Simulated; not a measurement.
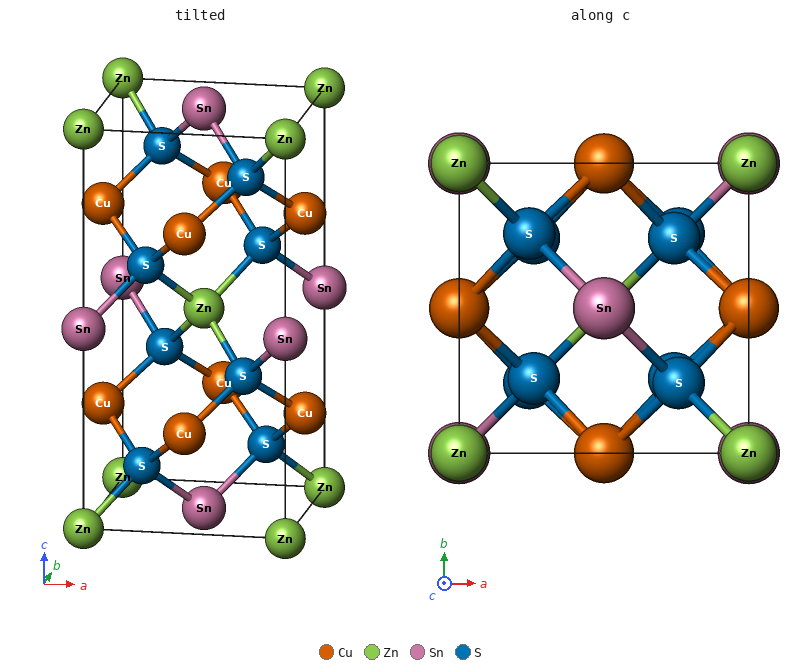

An orthographic ball-and-stick view of the structure, slightly off an axis and along the c axis. Lines trace the edges of the conventional unit cell.

ZnCu₂SnS₄, space group I-42m (No. 121), a = 5.404 Å, b = 5.404 Å, c = 10.854 Å, α = 90.00°, β = 90.00°, γ = 90.00°. Provenance: a structure type filled with these elements by a generator (whether the compound takes this form wasn't checked). Earlier steps of the study may have refined or changed the cell and positions. The program was used for an electronic-structure calculation on it.

This one geometry was computed with an electronic-structure code (DFT, plane waves, PAW) at four levels of theory: PBE0, PBE, HSE06 and r2SCAN. It was relaxed beforehand with r2SCAN.

### Which level gives the highest pressure at this volume, and what does that say about its equilibrium volume?

Highest: PBE (2.4 GPa), which points to the largest equilibrium volume. Lowest, with the smallest volume: r2SCAN (0.0 GPa). Levels within 0.5 GPa of each other can't be told apart.

### How does the band gap change with the level of theory?

PBE: a gap of 0.06 eV, direct; r2SCAN: a gap of 0.33 eV, direct; HSE06: a gap of 1.16 eV, direct; PBE0: a gap of 1.81 eV, direct.

### Collect the results in a table.

| level | cutoff (eV) | k-mesh of the run's cell | gap (eV) | pressure (GPa) |
| --- | --- | --- | --- | --- |
| PBE0 | 420 | 4×4×4 | 1.81 | 0.7 |
| PBE | 420 | 6×6×6 | 0.06 | 2.4 |
| HSE06 | 420 | 4×4×4 | 1.16 | 0.9 |
| r2SCAN | 500 | 6×6×6 | 0.33 | 0.0 |

Gaps are taken on the k-mesh, the band path or extra points of each run.

Wall times with 8 atoms in the input: PBE band structure, 8.3 s; r2SCAN single point, 11 s; HSE06 single point, 2.1 min; PBE0 single point, 2.1 min. They ran on 4 threads of Intel Xeon 6975P-C (Granite Rapids). Launch command: `dft run input.yaml --threads 4 --pin off --max-ram 7372MiB --backend cpu --events-out ev --progress --plain --runs-dir out`. The times give a sense of scale, and aren't a controlled comparison. The hosts were shared, so the times are rough. The program was a development build.
